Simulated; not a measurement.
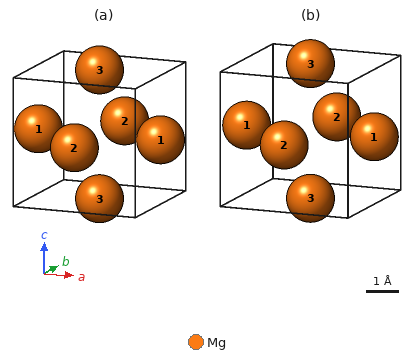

The structure of a crystal of Mg (a generated structure, set up in Pm-3m) (coarse preliminary run) before (left) and after (right) a relaxation, at one scale.

A spheres-only model of the cell of the calculation, seen slightly off an axis.

All numbers below come from DFT PBE, scalar-relativistic, plane waves, PAW.

Input file:
```yaml
crystal:
  lattice:
    - [4.17112562, 0.0, 0.0]
    - [0.0, 4.17112562, 0.0]
    - [0.0, 0.0, 4.17112562]
  atoms:
    - { symbol: Mg, position: [0.0, 0.5, 0.5] }
    - { symbol: Mg, position: [0.5, 0.0, 0.5] }
    - { symbol: Mg, position: [0.5, 0.5, 0.0] }
basis:
  ecutwfc: 420
kpoints:
  mp_grid: { grid: [4, 4, 4] }
hamiltonian:
  xc: pbe
scf:
  occupations: { method: gaussian, width: 0.1 }
  lower_state_search: "off"
output:
  forces: true
  stress: true
  eigenvalues: true
relax:
  adjacent_minimum: "off"
  f_tol: 0.04
  max_steps: 70
  cell: { stress_tol: 0.4 }
```

Command:
```bash
dft run input.yaml --threads 1 --pin off --max-ram 2048MiB --backend cpu --events-out ev --progress --plain --runs-dir out
```

Q: What changed between the two?

A: Over 1 accepted move (2 points after the start) the energy falls by 53.7 meV per atom. All forces vanish by symmetry, so only the cell relaxes. Pressure: 5.04 GPa at the start and 0.36 GPa at the end. At 1 point the geometry stayed and the basis and grid were re-selected for the new cell (energy shift of 0.1 meV per atom at most each time). No atom moves by more than 0.005 Å relative to the cell. The volume changes by +14.5 %, with a = b = c 4.171 → 4.363 Å (+4.6 %). Near-neighbour distances that change, for instance: Mg1–Mg2 2.949 → 3.085 Å. The space group stays Pm-3m (No. 221). The run took 3 s on 1 thread of Arm Neoverse V1 (shared host), peak memory 0.28 GiB.

Limits of the set-up: the k-point mesh may be coarse for a cell with partly filled bands.
